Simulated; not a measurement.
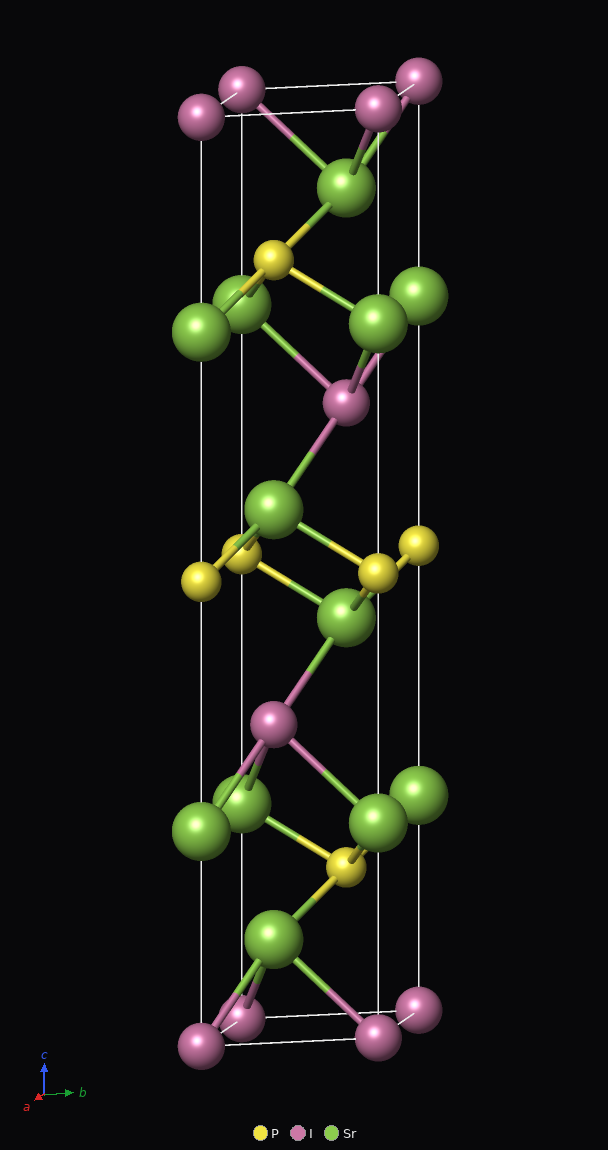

The image is a ball-and-stick drawing of a crystal, viewed slightly off an axis. Lines trace the edges of the conventional unit cell. Cell: a = 4.56 Å, b = 4.56 Å, c = 23.11 Å, α = 90.00°, β = 90.00°, γ = 120.00°.

Shown is a generated cell, made by putting these elements into a known structure type (the compound may or may not exist in this form), as it stood before any relaxation. A calculation with the program used it as input.

Question: Characterise what is shown.

Answer: The formula is Sr₂PI. Its lattice is rhombohedral (trigonal R), its space group R-3m (No. 166). It has 12 atoms to the cell (6 Sr, 3 P, 3 I). About every P there are six Sr in a distorted octahedral arrangement at about 3.0 Å. Each I atom has six Sr in a distorted octahedral arrangement at about 3.5 Å around it. Sr bonds to three P and three I in a distorted octahedral arrangement (about 3.0 Å to P, 3.5 Å to I). The bonds build a three-dimensional framework.

Level of theory and settings: unnamed code, DFT, PAW plane waves, PBEsol, a plane-wave cutoff of 420 eV, k-points about 0.24 Å⁻¹ apart, Fermi-Dirac smearing of 0.024 eV, no spin polarisation.

Question: What is the electronic character?

Answer: A semiconductor at this level, with a gap of 1.65 eV on the k-mesh.

Question: What net charge does each kind of atom have (Bader)?

Answer: Sr +1.38 e; P -1.93 e; I -0.83 e.

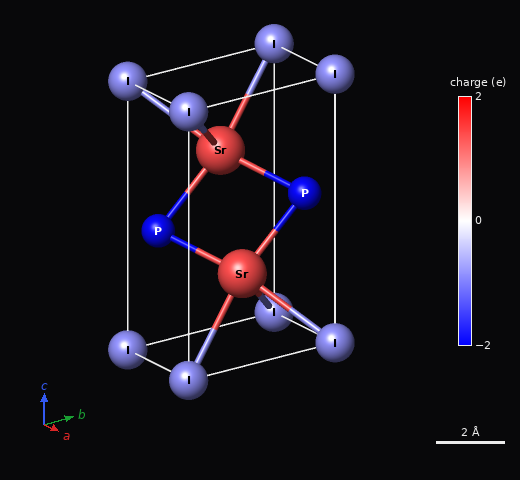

The atoms coloured by those charges. The run's cell of 4 atoms is drawn, so axes and origin can differ from the first picture.

Question: Is the structure in equilibrium?

Answer: No. The largest force is 0.01 eV/Å. The pressure is -1.2 GPa, so the cell would contract.

Run time: the run behind this (4 atoms in its input) needed 29 s of wall time on one thread (processor not recorded). The program was a development build.
